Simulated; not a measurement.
# WS₂: a failed or faulty run and its cure

System: WS₂ (Fm-3m, 3 atoms in the cell).
Method of the first run: DFT, r2SCAN, plane waves, PAW, no spin polarisation.

The structure was built on a prototype by a generator. Some settings of this run were made unusual or wrong on purpose. The geometry comes from this level: r2SCAN. Text and figures count atoms from 1; the logs count them from 0 in places.

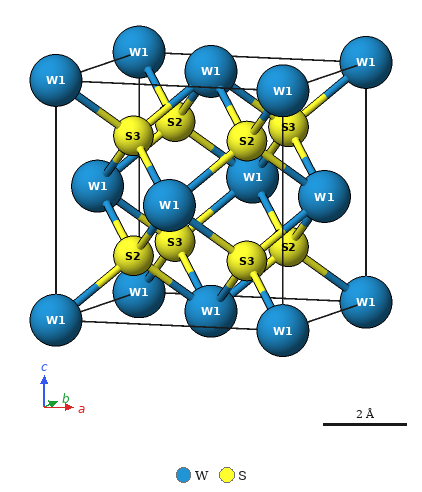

Figure 1. The structure (ball-and-stick view of the cell 4 times as large as that of the calculation, set on its symmetry axes, seen slightly off an axis; atoms are numbered from 1 in the order of the input). Near neighbours in the crystal (not all of them lie inside the picture): W has 8 S at 2.54 Å; S has 4 W at 2.54 Å.

**Input, the first run**
```yaml
crystal:
  lattice:
    - [0.0, 2.9311595479, 2.9311595479]
    - [2.9311595479, 0.0, 2.9311595479]
    - [2.9311595479, 2.9311595479, 0.0]
  atoms:
    - { symbol: W, position: [0.0, 0.0, 0.0] }
    - { symbol: S, position: [0.25, 0.25, 0.25] }
    - { symbol: S, position: [0.75, 0.75, 0.75] }
kpoints:
  mp_grid: { grid: [6, 6, 6] }
hamiltonian:
  xc: r2scan
scf:
  occupations: { method: fermi_dirac, width: 0.02 }
  n_extra_bands: 4
  max_iter: 61
output:
  forces: true
  stress: true
  eigenvalues: true
basis:
  ecutwfc: 40
```

Command:
```bash
dft run input.yaml --threads 4 --pin off --max-ram 3686MiB --backend cpu --events-out ev --progress --plain --runs-dir out
```

Hardware: 4 threads of an Arm (aarch64) CPU, shared host.

**Output, shortened to warnings, some set-up lines, iterations and results (the first run)**
```
Warning: basis.ecutwfc = 40 eV is below the records' recommended 500 eV, and the density's cutoff is lower with it unless basis.ecutrho_ratio is high enough to keep the records' density cutoff: compare with a run at a higher cutoff
Basis set: ecut = 40 eV, 27 PW (Γ), exchange–correlation on 36×36×36 points (64 copies of the dense FFT grid, shifted against one another)
Symmetry: 48 space group operations
k-points: 16 of 216
Initial density: superposition of atomic densities (neutral atoms: chi_scale 0, normalization atom), corrected by the library's trained network
[...]
SCF iter   1: F=—  HF=-11950.934244 eV  |F-HF|=—  |Δ(HF+E_count)|=         —  Δρ=5.51e-1  dr2=1.97e2  dr2_τ=2.95e1  ethr=1.77e-3  ⟨swp⟩=1.0  Hψ=459  notcnv=0
SCF iter   2: F=—  HF=-11802.795308 eV  |F-HF|=—  |Δ(HF+E_count)|=    1.48e2  Δρ=1.04e-1  dr2=1.17e1  dr2_τ=3.46e-2  ethr=1.77e-3  ⟨swp⟩=2.9  Hψ=721  notcnv=0
SCF iter   3: F=—  HF=-11795.517291 eV  |F-HF|=—  |Δ(HF+E_count)|=    7.28e0  Δρ=3.31e-2  dr2=1.24e0  dr2_τ=2.21e-3  ethr=1.77e-3  ⟨swp⟩=2.1  Hψ=591  notcnv=0  defer=1
SCF iter   4: F=—  HF=-11794.769947 eV  |F-HF|=—  |Δ(HF+E_count)|=   7.47e-1  Δρ=1.24e-3  dr2=1.58e-3  dr2_τ=2.27e-5  ethr=1.77e-3  ⟨swp⟩=1.9  Hψ=458  notcnv=0  defer=1
SCF iter   5: F=—  HF=-11794.770570 eV  |F-HF|=—  |Δ(HF+E_count)|=   6.24e-4  Δρ=7.70e-5  dr2=2.47e-6  dr2_τ=1.24e-7  ethr=6.06e-6  ⟨swp⟩=2.0  Hψ=472  notcnv=0  defer=1
SCF iter   6: F=—  HF=-11794.770576 eV  |F-HF|=—  |Δ(HF+E_count)|=   5.97e-6  Δρ=4.39e-6  dr2=9.65e-9  dr2_τ=6.70e-11  ethr=3.85e-10  ⟨swp⟩=5.9  Hψ=1195  notcnv=0
SCF iter   7: F=-11794.770576 eV  HF=-11794.770576 eV  |F-HF|=9.09e-12  |Δ(HF+E_count)|=   1.25e-9  Δρ=2.39e-7  dr2=3.26e-11  dr2_τ=1.70e-13  ethr=3.71e-11  ⟨swp⟩=2.1  Hψ=713 …
SCF 1 converged in 7 iterations: F = -11794.770576 eV  dr2 = 3.26e-11
SCF converged after 7 iterations
Free energy (F): -11794.770576 eV
Harris-Foulkes:  -11794.770576 eV  (|F-HF|=9.09e-12)
Internal energy: -11794.769923 eV  (E = F + TS)
E sigma→0 (E₀):  -11794.770250 eV
Entropy (-TS):   -0.000653 eV (-0.218 meV/atom)
Fermi energy:    19.124671 eV
--- Per-component energies (eV) ---
  E_band       = -85.384772
  E_kinetic    = 451.428996
  E_local      = -356.606401  (includes V_loc(G=0)·N_el)
  E_nonlocal   = 53.324167
  E_hartree    = 94.763861
  E_xc         = -379.135790
  E_vxc        = -386.577393  (∫ρ·V_xc dr)
  E_paw        = -9720.880139  (= ΣΔE_a)
  E_vpaw       = -55.693725  (= ΣTr[D̂ρ^β])
  E_aug_tail   = -0.484988  (compensation charges beyond the density's cutoff)
  E_vtau       = 19.696927  (kinetic-family band-sum trace: ∫τ·v_τ [+ j·A + Jᵃ·Aᵃ] dr)
  E_ewald      = -1936.372146
  E_core_change = -0.807482  (= ΣΔE_core)
  E_smearing   = -0.000653  (= −TS)
  E_closure    = 0.000000  (closes the sum)
  Σ components = -11794.770576   (vs F -11794.770576, Δ=0.00e0)
--- Forces (eV/Å), atoms counted from 1 ---
  atom   1  W     -0.00000000     0.00000000     0.00000000
  atom   2  S      0.00000000    -0.00000000     0.00000000
  atom   3  S      0.00000000    -0.00000000     0.00000000
  max |Σ_I F_I| component: 2.78e-17 eV/Å
--- Stress (GPa, compression-positive) ---
    -1024.750745      -0.000000       0.000000
        0.000000   -1024.750745      -0.000000
        0.000000       0.000000   -1024.750745
  P = ⅓ Tr σ = -1024.7507 GPa (-10247.507 kbar)
```

**What went wrong, and how is the input to be mended?**

Some settings of this run were drawn to be unusual or wrong. It converged; results that depend on the unusual settings are not reference values. Warnings of the run: the cutoff is below the recommended one.

A run of the same system that converges differs from this input as follows (lines with − go, lines with + come):
```diff
-  max_iter: 61
-basis:
-  ecutwfc: 40
```

**Output, shortened to warnings, some set-up lines, iterations and results (the second run)**
```
Basis set: ecut = 500 eV, 1243 PW (Γ), exchange–correlation on 128×128×128 points (64 copies of the dense FFT grid, shifted against one another)
Symmetry: 48 space group operations
k-points: 16 of 216
Initial density: superposition of atomic densities (neutral atoms: chi_scale 0, normalization atom), corrected by the library's trained network
[...]
SCF iter   1: F=—  HF=-12208.834769 eV  |F-HF|=—  |Δ(HF+E_count)|=         —  Δρ=8.21e-3  dr2=3.05e-2  dr2_τ=5.13e-2  ethr=1.77e-3  ⟨swp⟩=5.9  Hψ=1587  notcnv=0
SCF iter   2: F=—  HF=-12208.905712 eV  |F-HF|=—  |Δ(HF+E_count)|=   7.09e-2  Δρ=2.81e-3  dr2=2.43e-3  dr2_τ=1.48e-3  ethr=1.17e-4  ⟨swp⟩=2.0  Hψ=602  notcnv=0
SCF iter   3: F=—  HF=-12208.907217 eV  |F-HF|=—  |Δ(HF+E_count)|=   1.50e-3  Δρ=7.21e-4  dr2=3.06e-4  dr2_τ=3.58e-5  ethr=9.33e-6  ⟨swp⟩=2.0  Hψ=480  notcnv=0
SCF iter   4: F=—  HF=-12208.907352 eV  |F-HF|=—  |Δ(HF+E_count)|=   1.35e-4  Δρ=3.13e-4  dr2=7.84e-5  dr2_τ=6.02e-7  ethr=1.18e-6  ⟨swp⟩=2.2  Hψ=414  notcnv=0
SCF iter   5: F=—  HF=-12208.907350 eV  |F-HF|=—  |Δ(HF+E_count)|=   2.34e-6  Δρ=1.29e-4  dr2=1.41e-5  dr2_τ=2.66e-7  ethr=3.02e-7  ⟨swp⟩=2.3  Hψ=457  notcnv=0
SCF iter   6: F=—  HF=-12208.907348 eV  |F-HF|=—  |Δ(HF+E_count)|=   1.65e-6  Δρ=5.40e-5  dr2=2.85e-6  dr2_τ=4.61e-8  ethr=5.41e-8  ⟨swp⟩=1.2  Hψ=291  notcnv=0
SCF iter   7: F=-12208.907347 eV  HF=-12208.907347 eV  |F-HF|=7.15e-9  |Δ(HF+E_count)|=   4.33e-7  Δρ=4.60e-6  dr2=5.33e-9  dr2_τ=1.13e-9  ethr=3.85e-10  ⟨swp⟩=4.1  Hψ=1209  …
SCF 1 converged in 7 iterations: F = -12208.907347 eV  dr2 = 5.33e-9
SCF converged after 7 iterations
Free energy (F): -12208.907347 eV
Harris-Foulkes:  -12208.907347 eV  (|F-HF|=7.15e-9)
Internal energy: -12208.899950 eV  (E = F + TS)
E sigma→0 (E₀):  -12208.903649 eV
Entropy (-TS):   -0.007397 eV (-2.466 meV/atom)
Fermi energy:    12.749480 eV
--- Per-component energies (eV) ---
  E_band       = -170.815417
  E_kinetic    = 666.464398
  E_local      = -1179.271711  (includes V_loc(G=0)·N_el)
  E_nonlocal   = 59.228064
  E_hartree    = 426.504449
  E_xc         = -432.224648
  E_vxc        = -448.434802  (∫ρ·V_xc dr)
  E_paw        = -9812.420827  (= ΣΔE_a)
  E_vpaw       = -143.894060  (= ΣTr[D̂ρ^β])
  E_aug_tail   = -0.000047  (compensation charges beyond the density's cutoff)
  E_vtau       = 22.084226  (kinetic-family band-sum trace: ∫τ·v_τ [+ j·A + Jᵃ·Aᵃ] dr)
  E_ewald      = -1936.372146
  E_core_change = -0.807482  (= ΣΔE_core)
  E_smearing   = -0.007397  (= −TS)
  E_closure    = -0.000000  (closes the sum)
  Σ components = -12208.907347   (vs F -12208.907347, Δ=0.00e0)
--- Forces (eV/Å), atoms counted from 1 ---
  atom   1  W     -0.00000000     0.00000000     0.00000000
  atom   2  S     -0.00000000    -0.00000000     0.00000000
  atom   3  S      0.00000000    -0.00000000    -0.00000000
  max |Σ_I F_I| component: 3.70e-17 eV/Å
--- Stress (GPa, compression-positive) ---
       -0.489572      -0.000000       0.000000
       -0.000000      -0.489572       0.000000
        0.000000      -0.000000      -0.489572
  P = ⅓ Tr σ = -0.4896 GPa (-4.896 kbar)
```

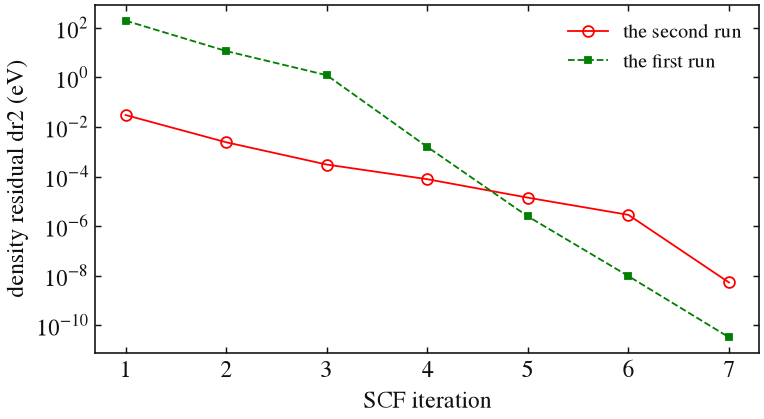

Figure 2. Convergence of the two runs: density residual dr2 against the SCF iteration. The second run takes 7 iterations in all, and the first run takes 7.

**The two runs side by side**

```tsv
quantity	the first run	the second run
outcome	converged	converged
free energy per atom (eV)	−3931.5902	−4069.6358
energy per atom, smearing taken to zero (eV)	−3931.5901	−4069.6345
gap on the mesh (eV)	0.00	0.00
pressure (GPa)	−1024.75	−0.49
largest force (eV/Å)	0.000	0.000
SCF iterations	7	7
irreducible k-points	16	16
plane waves at Γ	27	1243
wall time (shared host)	0.63 s	1.8 s
```

The free energy of the second run is 138045.6 meV per atom lower, which comes mainly from the change of cutoff or grids; a solver setting shouldn't move a converged energy. The pressure goes from −1024.75 to −0.49 GPa. More plane waves can only lower the energy of a fixed Hamiltonian, so the higher cutoff gives the lower value. The lower cutoff gives the lower pressure, as an incomplete plane-wave basis does (Pulay stress). The number of SCF iterations is the same. The plane waves at Γ go from 27 to 1243.

Notes on the second run: Spin–orbit coupling is left out, which matters for W.
